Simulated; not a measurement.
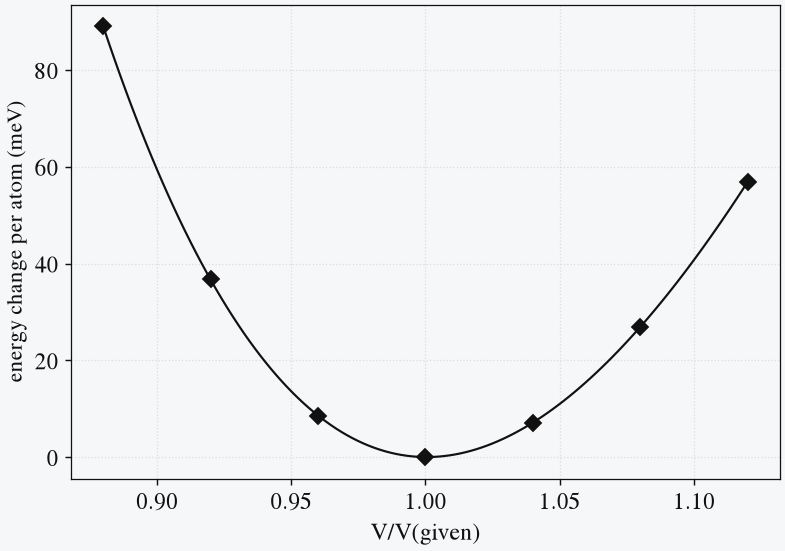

The plot gives the computed energy change per atom against V/V(given) for As, space group P6/mmm (No. 191).

The given structure:
```xyz
3
Lattice="4.8510 0.0000 0.0000 -2.4255 4.2011 0.0000 0.0000 0.0000 2.8277" Properties=species:S:1:pos:R:3 pbc="T T T"
As    2.4255    4.2011    0.0000
As    0.0000    2.8007    1.4139
As    2.4255    1.4004    1.4139
```

How it was computed, with an electronic-structure code: plane-wave DFT, scalar-relativistic PAW made under PBE with cores redone for the functional, no dispersion; the given relaxed cell is scaled uniformly, energy at zero smearing counts from the unscaled cell, pressure at the given Fermi-Dirac smearing is positive in compression. Level: PBE, no spin polarisation.

- wave cutoff: 420 eV
- smearing width: 0.1 eV
- k mesh: 10×10×15

V(given) is 19.21 Å³/atom.

From this curve and the settings, what does the calculation give for the pressure at the same points?

The pressure falls from 13.88 GPa at V/V(given) 0.88 to −6.99 GPa at 1.12, and changes sign near 1.00.

| V/V(given) | pressure (GPa) |
| --- | --- |
| 0.88 | 13.88 |
| 0.92 | 8.29 |
| 0.96 | 3.79 |
| 1.00 | 0.16 |
| 1.04 | −2.77 |
| 1.08 | −5.11 |
| 1.12 | −6.99 |

Cost: 7 timed runs behind this (PBE equation of state; inputs of 3 atoms) took 11 to 15 s of wall time each (median 13 s), on one thread (processor not recorded). The program was a development build.
